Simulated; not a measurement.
**Single-point calculation, with input and output: C**

System: C (4 atoms in the cell).
Method: DFT, PBE, dispersion d3bj, plane waves, PAW, no spin polarisation.

Figures and captions count atoms from 1; the log counts them from 0 in places.

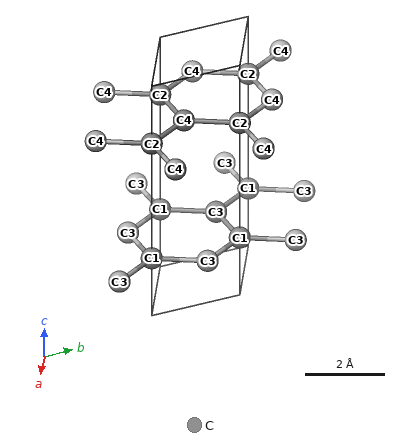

**Figure 1.** The structure as given in the input (ball-and-stick view of the cell of the calculation, seen at an oblique angle; neighbours outside the cell are drawn fainter; atoms are numbered from 1 in the order of the input).

**Results in brief**

```tsv
quantity	value
outcome	converged
space group (tolerance 0.01 Å)	P6₃/mmc (194)
electrons treated	16
free energy	−1004.3395 eV
Fermi energy	6.921 eV
gap on the k-point mesh	none (metallic)
pressure	−0.01 GPa
largest force (length of the vector)	under 0.001 eV/Å
hardware	1 thread of Intel Xeon @ 2.30GHz, 94 GiB of memory available, shared host
wall time	5 s
peak memory	0.4 GiB
```

**Notes**

Settings noted for this run: scf.occupations.width set to 0.001 (from 0.1).

**Input file**
```yaml
crystal:
  lattice:
    - [2.4649771174, 0.0, 0.0]
    - [-1.2324885587, 2.1347328034, 0.0]
    - [0.0, 0.0, 6.742372703]
  atoms:
    - { symbol: C, position: [0.0, 0.0, 0.25] }
    - { symbol: C, position: [0.0, 0.0, 0.75] }
    - { symbol: C, position: [0.3333333333, 0.6666666667, 0.25] }
    - { symbol: C, position: [0.6666666667, 0.3333333333, 0.75] }
basis:
  ecutwfc: 420
kpoints:
  mp_grid: { grid: [21, 21, 6] }
hamiltonian:
  xc: pbe
  dispersion: d3bj
scf:
  occupations: { method: gaussian, width: 0.001 }
output:
  forces: true
  eigenvalues: true
  stress: true
```

Launched with:
```bash
dft run input.yaml --threads 1 --pin off --max-ram 3072MiB --backend cpu --events-out ev --progress --plain --runs-dir out
```

**Log**
```
Engine: dft, x86_64-unknown-linux-gnu
Pseudopotentials: kind: paw
Pseudopotential: C, paw, valence charge 4, recommended cutoff 420 eV (normal), C.paw
Functional definition: PBE
  parameter kappa = 0.804
  parameter beta = 0.06672455060314922
  exchange = pbe_x(kappa = kappa, mu = beta*pi^2/3)
  correlation = pbe_c(beta = beta)
Crystal: 4 atoms, lattice volume = 35.479 Å³
Basis set: ecut = 420 eV, 665 PW (Γ), exchange–correlation on 36×36×96 points (8 copies of the dense FFT grid, shifted against one another)
Bands: 12, of which v1, the nominal top of the filled ones, is band 8 counted from 1 (7 counted from 0)
Symmetry: 24 space group operations
Space group: P63/mmc (ITA 194), of the structure as read, at distance tolerance 3.3e-5 Å
k-points: 192 of 2646
Non-local potential: C, projectors of the file, l = 0: 2, l = 1: 2, l = 2: 1
PAW form: soft (Blöchl's): semilocal exchange-correlation on the pseudo side does not see the compensation charge
PAW one-centre angular grid: C, 110 points (default); XC on 64 Gauss nodes
Initial density: superposition of atomic densities (neutral atoms: chi_scale 0, normalization atom), corrected by the library's trained network
Initial wavefunctions: pseudopotential atomic-orbital guess
Functional: x = pbe(κ = 0.804, μ = 0.2195149727645171), c = pbe(β = 0.06672455060314922)
SCF iter   1: F=—  HF=-1004.339016 eV  |F-HF|=—  |Δ(HF+E_count)|=         —  Δρ=2.61e-3  dr2=2.04e-3  ethr=1.77e-3  ⟨swp⟩=5.8  Hψ=13312  notcnv=0
preconditioner: auto → none  [metal: Δε(μ)=0.000 eV  Ē_g=15.727 eV  σ=0.001 eV  W_gap=0.00  n_scr=4 (ndim 8)  ℏωp=24.9 eV  f_vac=0.004  D(μ)=1.71/eV (n_scr^D=12)  sad-step TF]
SCF iter   2: F=—  HF=-1004.339515 eV  |F-HF|=—  |Δ(HF+E_count)|=   4.99e-4  Δρ=1.57e-3  dr2=8.86e-4  ethr=1.27e-5  ⟨swp⟩=2.6  Hψ=5475  notcnv=0
SCF iter   3: F=—  HF=-1004.339496 eV  |F-HF|=—  |Δ(HF+E_count)|=   1.95e-5  Δρ=2.60e-4  dr2=9.78e-6  ethr=5.54e-6  ⟨swp⟩=2.1  Hψ=4506  notcnv=0
SCF iter   4: F=—  HF=-1004.339529 eV  |F-HF|=—  |Δ(HF+E_count)|=   3.29e-5  Δρ=5.22e-5  dr2=7.27e-7  ethr=6.11e-8  ⟨swp⟩=2.3  Hψ=4353  notcnv=0
iter 5 did not close the SCF: its close was put off for the readings that it lacked (scf_convergence_deferred on its scf_iter line)
SCF iter   5: F=-1004.339529 eV  HF=-1004.339529 eV  |F-HF|=2.43e-9  |Δ(HF+E_count)|=   2.36e-7  Δρ=1.02e-5  dr2=1.67e-8  ethr=4.55e-9  ⟨swp⟩=2.2  Hψ=4120  notcnv=0
SCF iter   6: F=-1004.339529 eV  HF=-1004.339529 eV  |F-HF|=3.55e-10  |Δ(HF+E_count)|=  9.07e-10  Δρ=1.45e-6  dr2=2.49e-10  ethr=1.04e-10  ⟨swp⟩=2.1  Hψ=8178  notcnv=0
SCF 1 converged in 6 iterations: F = -1004.339529 eV  dr2 = 2.49e-10
  greatest PAW one-centre occupation: 0.673 electrons in one spin orbital (limit 2), on the C atom at site 1 (counted from 0), in its partial waves of l = 0
```

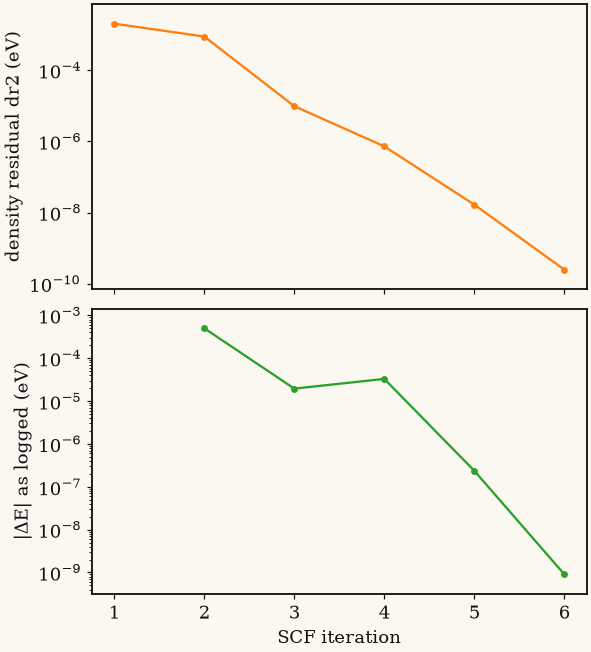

**Figure 2.** Convergence of the self-consistent field: density residual dr2 and size of the energy change against the SCF iteration. The residual falls at every step.

```
SCF converged after 6 iterations
Free energy (F): -1004.339529 eV
Harris-Foulkes:  -1004.339529 eV  (|F-HF|=3.55e-10)
Internal energy: -1004.339528 eV  (E = F + TS)
E sigma→0 (E₀):  -1004.339528 eV
Entropy (-TS):   -0.000001 eV (-0.000 meV/atom)
Fermi energy:    6.920665 eV
--- Per-component energies (eV) ---
  E_band       = -35.168632
  E_kinetic    = 363.776289
  E_local      = -616.058600  (includes V_loc(G=0)·N_el)
  E_nonlocal   = 109.222895
  E_hartree    = 186.469704
  E_xc         = -192.075240
  E_vxc        = -237.828681  (∫ρ·V_xc dr)
  E_paw        = -397.380796  (= ΣΔE_a)
  E_vpaw       = -27.219807  (= ΣTr[D̂ρ^β])
  E_aug_tail   = 0.000030  (compensation charges beyond the density's cutoff)
  E_ewald      = -457.671936
  E_disp       = -0.621875  (pairwise vdW)
  E_smearing   = -0.000001  (= −TS)
  E_closure    = 0.000000  (closes the sum)
  Σ components = -1004.339529   (vs F -1004.339529, Δ=0.00e0)
--- Forces (eV/Å), atoms counted from 1 ---
  atom   1  C      0.00000000     0.00000000     0.00000000
  atom   2  C      0.00000000     0.00000000     0.00000000
  atom   3  C      0.00000000    -0.00000000     0.00000000
  atom   4  C      0.00000000     0.00000000     0.00000000
  max |Σ_I F_I| component: 1.48e-16 eV/Å
--- Stress (GPa, compression-positive) ---
       -0.008361       0.000000       0.000000
        0.000000      -0.008361       0.000000
        0.000000       0.000000      -0.018946
  P = ⅓ Tr σ = -0.0119 GPa (-0.119 kbar)
--- Band table (eV; the first three rows and the last of 192) ---
  k-point 0: bands = ["-12.7198", "-12.4306", "-1.5689", "0.3500", "3.9077", "3.9077", "3.9247", "3.9247", "11.1767", "15.2704", "15.2704", "15.3184"]
  k-point 1: bands = ["-12.7016", "-12.4512", "-1.4601", "0.1926", "3.9090", "3.9090", "3.9236", "3.9236", "11.5104", "15.2737", "15.2737", "15.3155"]
  k-point 2: bands = ["-12.6509", "-12.5065", "-1.1524", "-0.2080", "3.9122", "3.9122", "3.9205", "3.9205", "12.4350", "15.2814", "15.2814", "15.3060"]
  k-point 191: bands = ["-5.6541", "-5.6541", "-5.6477", "-5.6477", "-3.6194", "-3.6194", "6.9207", "6.9207", "6.9397", "6.9397", "17.1038", "17.1038"]
```

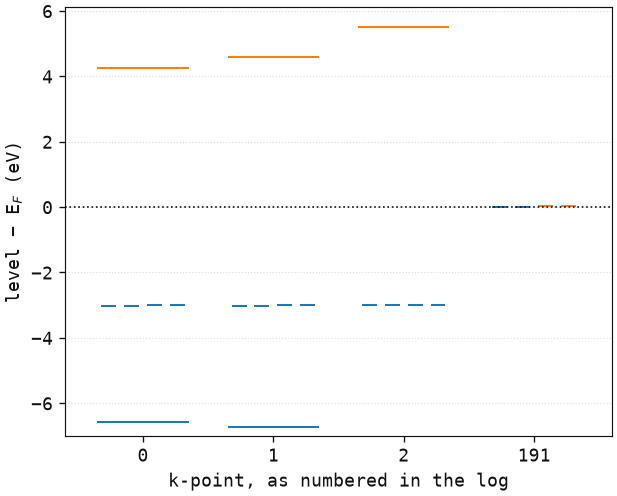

**Figure 3.** Kohn–Sham levels near the Fermi level (dotted) at the few k-points that the log prints; levels within 0.02 eV of each other stand side by side. The system is metallic on the full mesh.
